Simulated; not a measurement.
System: Zn₃CdTe₄, space group P-43m (No. 215) (cell built by us, not taken from a database).

Input of the run:
```
crystal:
  lattice:
    - [6.2897462763, 0.0, 0.0]
    - [0.0, 6.2897462763, 0.0]
    - [0.0, 0.0, 6.2897462763]
  atoms:
    - { symbol: Zn, position: [0.5, 0.0, 0.0] }
    - { symbol: Zn, position: [0.0, 0.0, 0.5] }
    - { symbol: Zn, position: [0.0, 0.5, 0.0] }
    - { symbol: Cd, position: [0.5, 0.5, 0.5] }
    - { symbol: Te, position: [0.7594661217, 0.2405338783, 0.7594661217] }
    - { symbol: Te, position: [0.7594661217, 0.7594661217, 0.2405338783] }
    - { symbol: Te, position: [0.2405338783, 0.2405338783, 0.2405338783] }
    - { symbol: Te, position: [0.2405338783, 0.7594661217, 0.7594661217] }
basis:
  ecutwfc: 420
kpoints:
  mp_grid: { grid: [4, 4, 4] }
hamiltonian:
  xc: pbe
scf:
  occupations: { method: fixed }
output:
  forces: true
  stress: true
  eigenvalues: true
  polarization: {}
elastic:
  mode: relaxed_ion
  stencil: two_point
```

Launched with:
```bash
dft run input.yaml --threads 4 --pin off --max-ram 8192MiB --backend cpu --events-out ev --progress --plain --runs-dir out
```

Calculation: elastic stress-strain coefficients at zero temperature from small strains of the given cell, Voigt order xx yy zz yz xz xy, Cartesian axes of the cell vectors; plane waves with PAW datasets, Γ-centred k mesh. Level: PBE, no spin polarisation.

```json
{"setting": "wave cutoff", "value": "420 eV"}
{"setting": "k mesh", "value": "4×4×4"}
{"setting": "occupations", "value": "fixed"}
{"setting": "ions", "value": "relaxed"}
{"setting": "strain amplitude", "value": "0.002"}
```

Describe the result: the sound velocities against the direction of travel in the xz plane, from the elastic constants and the density.

Along x the longitudinal wave runs at 3.25 km/s and the transverse ones at 2.17 and 2.17 km/s, the same along y and z; along x + y they run at 3.60, 2.17 and 1.53 km/s (density 5.47 g/cm³). Over all directions E runs from 35 to 64 GPa, a ratio of 1.85. E is 35 GPa along x, y and z alike, and 64 GPa along the body diagonal x + y + z. The Hill averages are K = 41 GPa and G = 19 GPa, Poisson's ratio 0.29; K/G = 2.11.

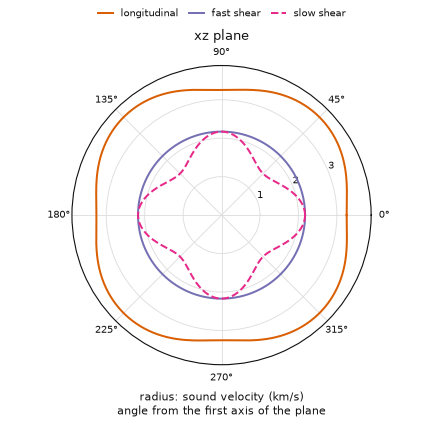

Cost: the PBE elastic-constant run behind this (8 atoms in its input) took 5 min of wall time on 4 threads of Arm Neoverse V1, with a peak memory of 0.98 GiB. The host was shared, and the program was a development build.
